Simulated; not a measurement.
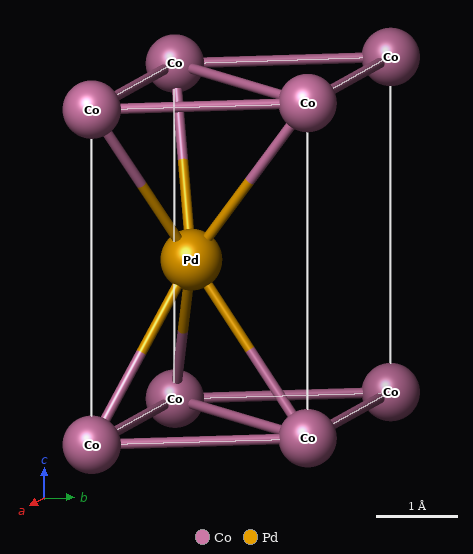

A ball-and-stick rendering, viewed slightly off an axis. Thin lines show the conventional unit cell, with boundary atoms drawn in all their periodic places. Cell: a = 2.70 Å, b = 2.70 Å, c = 4.26 Å, α = 90.00°, β = 90.00°, γ = 120.00°.

The model was built from a structure type filled with these elements by a generator (whether the compound takes this form wasn't checked). Earlier steps of the study, as a rule a relaxation of our own, may have changed the cell and positions, so they can lie some per cent off the listed ones. A calculation with the program used it as input.

Question: What is this?

Answer: The stoichiometry is CoPd. The symmetry is that of P-6m2 (No. 187), on a primitive hexagonal lattice. Atoms per cell: 2 (1 Co, 1 Pd). Co bonds to six Co and six Pd in an anticuboctahedral arrangement (about 2.7 Å to Co, 2.6 Å to Pd). Around each Pd lie six Co and six Pd in an anticuboctahedral arrangement (about 2.6 Å to Co, 2.7 Å to Pd). The bonds build a three-dimensional framework.

The calculation used DFT PBE, scalar-relativistic, plane waves, PAW, with a cutoff energy of 420 eV, k-point mesh 24×24×14, Gaussian smearing of 0.1 eV, collinear spins.

Question: Which atoms carry magnetic moments in this run, and how do they order?

Answer: The state reached is ferromagnetic. Sizes: Co 2.0 μB and Pd 0.3 μB; net moment 2.2 μB in the run's cell of 2 atoms.

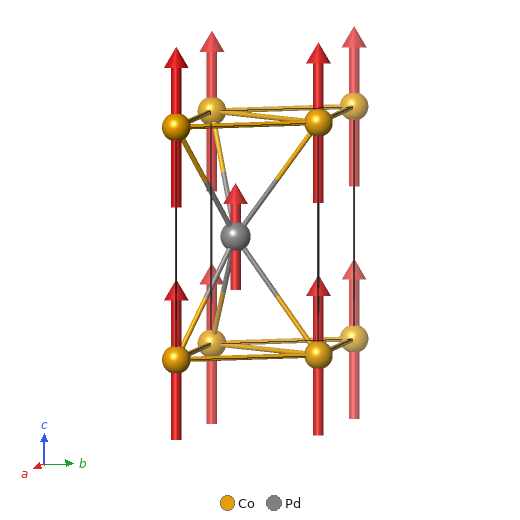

Site moments above 0.25 μB as arrows, small induced ones on non-metal atoms left out (red along the largest or up, blue against, purple across). The run's cell of 2 atoms is drawn.

Question: What does the calculation say: metal or gapped?

Answer: No gap: in this calculation bands cross the Fermi level.

Question: What are the atomic charges by Bader's partition?

Answer: Co +0.27 e; Pd -0.27 e.

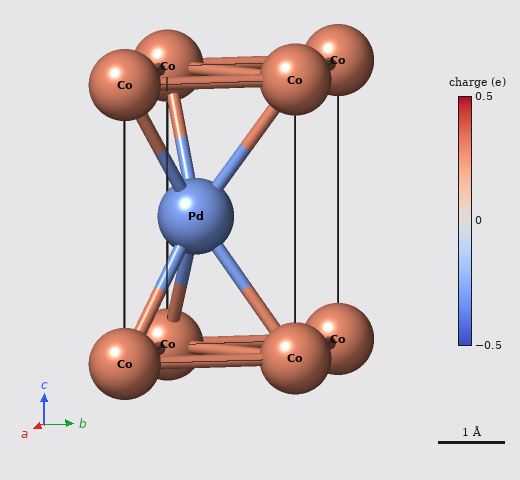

The atoms coloured by those charges. The run's cell of 2 atoms is drawn.

Question: Is the structure relaxed at this level of theory?

Answer: Yes. All forces vanish to within 0.01 eV/Å. The pressure is 0.0 GPa, close to zero.

Time and hardware: the run behind this (2 atoms in its input, 2 SCF iterations) took 3.6 min on one thread of Intel Xeon at 2.5 GHz (Skylake/Cascade Lake), with a peak memory of 0.81 GiB. The command was `dft run input.yaml --threads 1 --pin off --max-ram 2560MiB --backend cpu --events-out ev --progress --plain --runs-dir out`. The host was shared with other jobs. The program was a development build.
